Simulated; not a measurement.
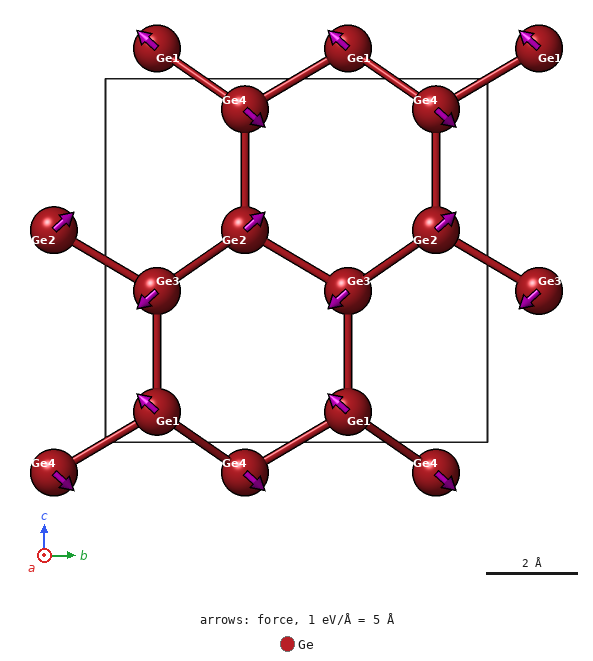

Starting geometry of a crystal of Ge (a generated structure, set up in Cmcm) with the computed forces as purple arrows. Style: ball-and-stick. Shown: the conventional cell (2 times the calculation's cell), along the a axis. Lengths and directions refer to the drawn axes.

The calculation used DFT PBE, scalar-relativistic, plane waves, PAW.

The input:
```yaml
crystal:
  lattice:
    - [1.3813242725, -4.2275074291, 0.0]
    - [1.3813242725, 4.2275074291, 0.0]
    - [0.0, 0.0, 8.0409090756]
  atoms:
    - { symbol: Ge, position: [0.865119645, 0.134880355, 0.0836355151] }
    - { symbol: Ge, position: [0.134880355, 0.865119645, 0.5836355151] }
    - { symbol: Ge, position: [0.865119645, 0.134880355, 0.4163644849] }
    - { symbol: Ge, position: [0.134880355, 0.865119645, 0.9163644849] }
basis:
  ecutwfc: 420
kpoints:
  mp_grid: { grid: [18, 18, 6] }
hamiltonian:
  xc: pbe
scf:
  occupations: { method: gaussian, width: 0.1 }
output:
  forces: true
  stress: true
  eigenvalues: true
  write_density: true
  write_potential: true
  elf: true
  volumetric_format: npy
relax:
  adjacent_minimum: "off"
  f_tol: 0.01
  max_steps: 80
  cell: { stress_tol: 0.05 }
```

Launched with:
```bash
dft run input.yaml --threads 1 --pin off --max-ram 2560MiB --backend cpu --events-out ev --progress --plain --runs-dir out
```

### Is this structure relaxed? If not, where do the atoms go?

It isn't relaxed: the largest force vector, on Ge atoms, is 0.12 eV/Å. The final displacements have little in common with the starting forces (cosine between the two patterns −0.17). The energy falls by 90.4 meV per cell of the calculation in 11 accepted moves (17 points after the start). Largest force component: 0.093 eV/Å at the start, 0.00052 eV/Å at the end. Pressure: 0.40 GPa at the start and 0.01 GPa at the end. The line search rejected the trial steps at points 4, 8, 10, 11 of the run, counted from 0. At 2 points the geometry stayed and the basis and grid were re-selected for the new cell (energy shift of 0.7 meV per cell of the calculation at most each time). The largest moves relative to the cell, 0.041 Å, are those of Ge1, Ge2, Ge3 and Ge4. Ge2 goes along [0 −3 2]. The volume changes by −0.9 %, with a 2.763 → 2.932 Å (+6.1 %), b 8.455 → 7.600 Å (−10.1 %), c 8.041 → 8.354 Å (+3.9 %). Some distances before and after: Ge1–Ge1 2.763 → 2.932 Å, Ge1–Ge4 2.648 → 2.562 Å, Ge1–Ge4 (another image) 2.740 → 2.662 Å, Ge1–Ge3 2.675 → 2.729 Å. Among the angles between lasting bonds that change: Ge2–Ge3–Ge2 111.3° → 102.4°, Ge2–Ge3–Ge2 60.6° → 66.8°, Ge1–Ge3–Ge2 120.5° → 124.4°. The space group stays Cmcm (No. 63).

The PBE cell relaxation behind this (4 atoms in its input) needed 20 min of wall time on one thread of Arm Neoverse V1, with a peak memory of 0.98 GiB. The host was shared with other jobs. The program was a development build.
